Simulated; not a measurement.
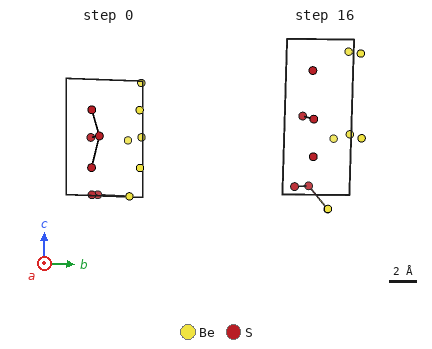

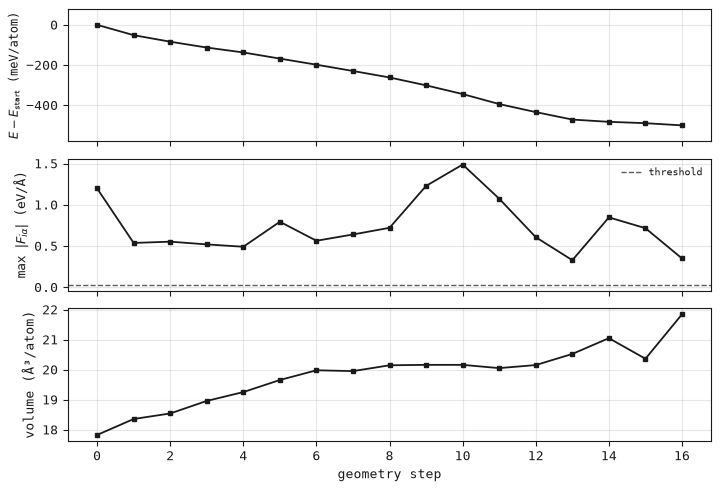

First and last geometry of a relaxation of solid BeS (a generated structure, set up in P1) (coarse preliminary run), with the history of the run. Style: ball-and-stick. Shown: the cell of the calculation, along the a axis.

These are results of DFT PBE, scalar-relativistic, plane waves, PAW, not measurements.

Input
```yaml
crystal:
  lattice:
    - [-4.3189931183, 0.0060115623, 0.0331317663]
    - [0.0433885787, 0.1040714581, -5.7105992216]
    - [0.0120231246, -8.6756736149, 0.1589391188]
  atoms:
    - { symbol: Be, position: [1.0499898265, 0.8078288428, 0.4857477072] }
    - { symbol: Be, position: [1.0075021898, 0.8269323831, 1.0048055655] }
    - { symbol: Be, position: [0.5295735825, 0.9854169439, 0.5165725235] }
    - { symbol: Be, position: [0.5082126032, 0.9826866273, 0.9833960166] }
    - { symbol: Be, position: [0.9873777588, 0.9608556853, 0.7494424318] }
    - { symbol: Be, position: [-0.0186658514, 0.9649307689, 0.2522970746] }
    - { symbol: S, position: [0.9521810545, 0.43384415, 0.5148582596] }
    - { symbol: S, position: [1.0347485815, 0.4130566308, 0.0089720915] }
    - { symbol: S, position: [0.5009578056, 0.3219610763, 0.4994335352] }
    - { symbol: S, position: [0.5033556463, 0.3367608987, 0.0067697202] }
    - { symbol: S, position: [0.9867589358, 0.3350646559, 0.7375142036] }
    - { symbol: S, position: [0.9580078668, 0.3317930973, 0.2401908707] }
basis:
  ecutwfc: 420
kpoints:
  mp_grid: { grid: [6, 4, 4] }
hamiltonian:
  xc: pbe
scf:
  occupations: { method: gaussian, width: 0.2 }
  lower_state_search: "off"
output:
  forces: true
  stress: true
  eigenvalues: true
relax:
  adjacent_minimum: "off"
  f_tol: 0.025
  max_steps: 60
  cell: { stress_tol: 0.25 }
```

Launched with:
```bash
dft run input.yaml --threads 1 --pin off --max-ram 2560MiB --backend cpu --events-out ev --progress --plain --runs-dir out
```

Question: Read the history and describe the run.

Answer: The run was cut off at its time limit before the relaxation converged, so the last structure is only a point on the way. The energy falls by 500 meV per atom in 16 geometry steps. Largest force component: 1.2 eV/Å at the start, 0.35 eV/Å at the end. Pressure: 2.69 GPa at the start and −0.85 GPa at the end. The largest move relative to the cell is that of Be5, 2.01 Å along [0 1 1]. Largest moves by element: Be 2.01 Å, S 0.94 Å. The drawn cell changes as follows: a 4.319 → 4.515 Å (+4.5 %), b 5.712 → 4.999 Å (−12.5 %), c 8.677 → 11.616 Å (+33.9 %), α 92.1° → 88.8°, β 90.2° → 89.6°, γ 90.9° → 90.3°; the volume changes by +22.5 %. Some distances before and after: Be2–S11 3.577 → 1.956 Å, S7–S11 2.038 → 3.642 Å, Be6–S7 3.456 → 2.098 Å, Be1–S12 3.410 → 2.062 Å. New near contacts form: Be1–S12 (3.41 → 2.06 Å), Be2–S11 (3.58 → 1.96 Å), Be5–S8 (3.37 → 2.33 Å), Be6–S7 (3.46 → 2.10 Å). Near contacts open: S7–S11 (2.04 → 3.64 Å). Among the angles between lasting bonds that change: Be2–S8–S12 105.0° → 126.3°, Be6–S12–S8 107.0° → 122.0°, Be2–S8–S10 105.8° → 117.8°. The space group stays P1 (No. 1). The run took 9.6 min on 1 thread of Intel(R) Xeon(R) Platinum 8488C (Sapphire Rapids) (shared host), peak memory 0.65 GiB.
